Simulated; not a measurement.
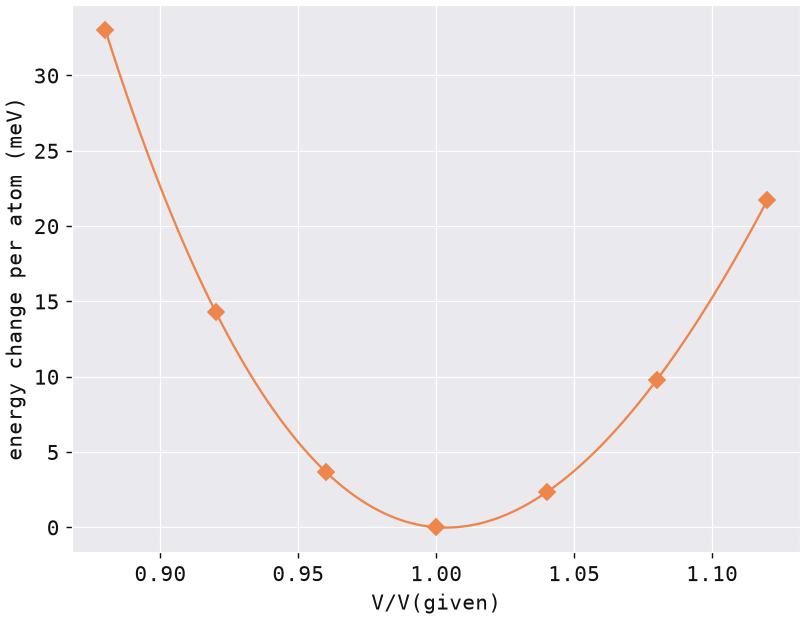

The plot gives the computed energy change per atom against V/V(given).

Method: plane-wave DFT, scalar-relativistic PAW made under PBE with cores redone for the functional, no dispersion; the given relaxed cell is scaled uniformly, energy at zero smearing counts from the unscaled cell, pressure at the given Fermi-Dirac smearing is positive in compression. Level: RPBE, no spin polarisation.

### For which of these solids was it computed?
A. Sr, P6/mmm (No. 191), 59.0 Å³/atom
B. Ti, P6_3/mmc (No. 194), 18.0 Å³/atom
C. Co, P6_3/mmc (No. 194), 10.6 Å³/atom

A, Sr: energy change per atom from 0.00 meV to 33.03 meV, V0 59.19 Å³/atom, B0 10.1 GPa. The others give: Co, energy change per atom from 0 meV to 133 meV, V0 10.58 Å³/atom, B0 234 GPa; Ti, energy change per atom from 0.00 meV to 98.88 meV, V0 17.98 Å³/atom, B0 104 GPa.

For Co, limits of the calculation: held non-magnetic: a magnetic state may lie lower.

Cost: 21 timed runs behind this (RPBE equation of state; inputs of 2 to 4 atoms) took 3.6 to 11 s of wall time each (median 5.7 s), on 2 to 4 threads (processor not recorded). The program was a development build.
